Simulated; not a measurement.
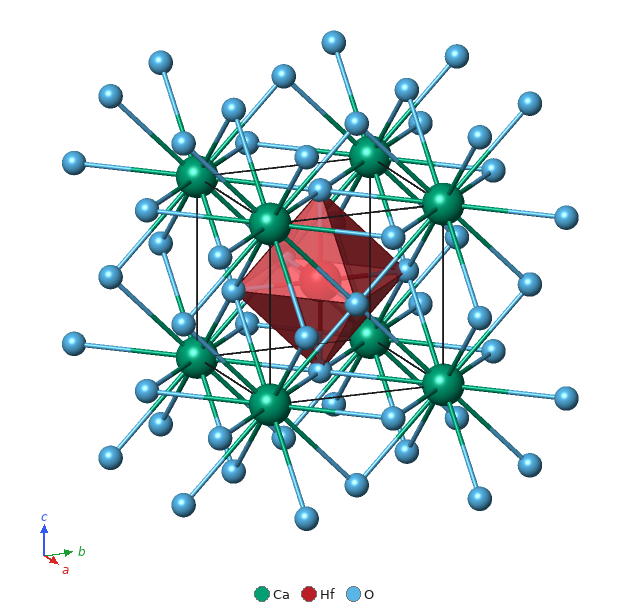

Polyhedral drawing of the structure, looking slightly off an axis. The edges of the conventional unit cell are marked. A few atoms beyond the faces are included.

CaHfO$_{3}$, cubic perovskite, space group Pm-3m (No. 221), a = 3.878 Å, b = 3.878 Å, c = 3.878 Å, α = 90.00°, β = 90.00°, γ = 90.00°. Starting structure: a structure type filled with these elements by a generator (whether the compound takes this form wasn't checked). The cell was then strained or its atoms displaced on purpose. A calculation with the program used it as input.

This one geometry was computed with an electronic-structure code (DFT, plane waves, PAW) at three levels of theory: r2SCAN, PBE and HSE06. It was relaxed with r2SCAN and then strained.

**Which level gives the highest pressure at this volume, and what does that say about its equilibrium volume?**

Highest: PBE (41.9 GPa), which points to the largest equilibrium volume. Lowest, with the smallest volume: r2SCAN (37.6 GPa) and HSE06 (38.1 GPa). Levels within 0.5 GPa of each other can't be told apart.

**How does the band gap change with the level of theory?**

PBE: a gap of 3.73 eV, direct; r2SCAN: a gap of 4.34 eV, direct; HSE06: a gap of 5.53 eV, direct.

**Collect the results in a table.**

| level | cutoff (eV) | k-mesh of the run's cell | gap (eV) | pressure (GPa) |
| --- | --- | --- | --- | --- |
| r2SCAN | 500 | 6×6×6 | 4.34 | 37.6 |
| PBE | 420 | 6×6×6 | 3.73 | 41.9 |
| HSE06 | 420 | 4×4×4 | 5.53 | 38.1 |

Gaps are taken on the k-mesh, the band path or extra points of each run.

Wall-clock times with 5 atoms in the input: PBE single point, 1.7 s; r2SCAN single point, 4.1 s; HSE06 single point, 38 s. They ran on 2 threads of Arm Neoverse V1. Launch command: `dft run input.yaml --threads 2 --pin off --max-ram 2211MiB --backend cpu --events-out ev --progress --plain --runs-dir out`. The times give a sense of scale, and aren't a controlled comparison. The hosts were shared, so the times are rough. The program was a development build.
